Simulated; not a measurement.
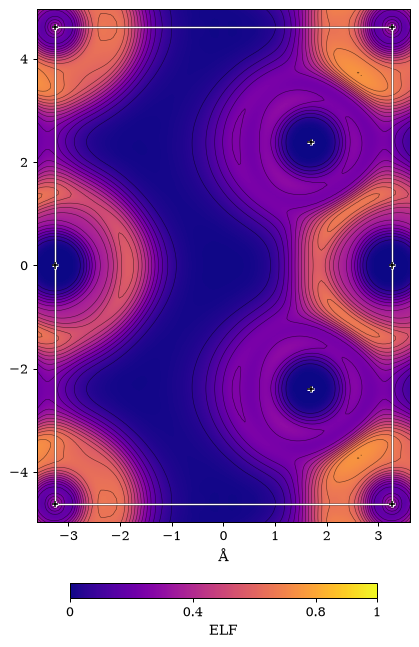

The electron localisation function on a plane through atoms (crosses mark nuclei in the plane).

Theory: DFT, PBE, plane waves, PAW.

Candidates:
A. SnTe (slab), a = 4.72 Å, b = 4.49 Å, c = 29.42 Å, α = 90.00°, β = 90.00°, γ = 90.00°. Started from the puckered monolayer (GeS type) prototype, which need not be the ambient phase.
B. In4Sb3As, a = 6.53 Å, b = 6.53 Å, c = 6.53 Å, α = 90.00°, β = 90.00°, γ = 90.00°. Space group P-43m; started from the ordered alloy on zincblende lattice prototype, which need not be the ambient phase.

Which candidate gave the map?

Answer. Candidate B: In4Sb3As on the (011̄) plane of the conventional cell, which holds As, In and Sb. In–As (2.73 Å): the ELF peaks at about 0.75 between the atoms: a shared electron pair. In–Sb (2.86 Å): the ELF peaks at about 0.65 between the atoms.

Wall-clock times: PBE single point (4 atoms), 11 s; PBE relaxation (8 atoms), 24 s. They ran on 4 threads of Arm Neoverse V2. This isn't a like-for-like benchmark. The hosts were shared with other jobs. The program was a development build.
